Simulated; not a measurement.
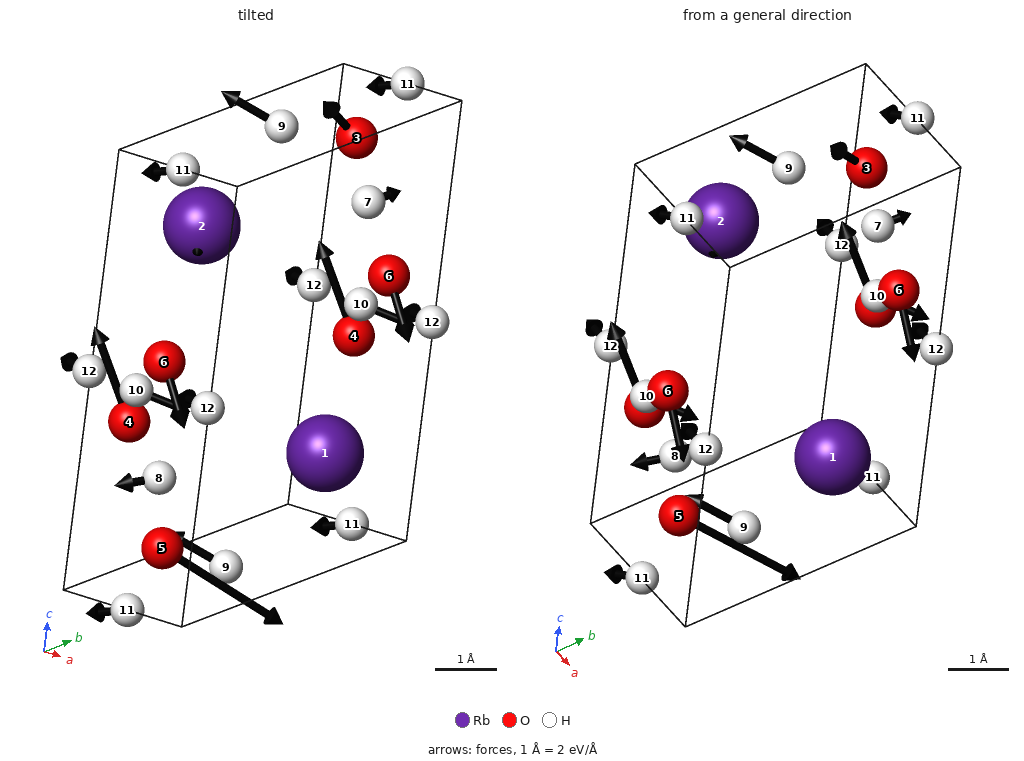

Shown here is a spheres-only view of the crystal, taken slightly off an axis and from a general direction. One cell (the run's own, in a reduced setting) is framed, with atoms on its boundary repeated. The arrows are the computed forces on the atoms.

System: RbH3O2. Setup: DFT, PAW plane waves, r2SCAN; a basis cut at 500 eV, k-points about 0.38 Å⁻¹ apart, Fermi-Dirac smearing of 0.1 eV, no spin polarisation.

Is the structure at rest?

No. The atoms still feel forces of up to about 4.3 eV/Å, far above a usual threshold of 0.01 to 0.03 eV/Å.

Which atom carries the strongest force?

O5, about 4.3 eV/Å.

The model is a generated cell, made by putting these elements into a known structure type (the compound may or may not exist in this form), with the atoms shaken; its atoms and cell weren't optimised. It went into a calculation with the program.

Time and hardware: the run behind this (12 atoms in its input) took 96 s on one thread (processor not recorded). The program was a development build.
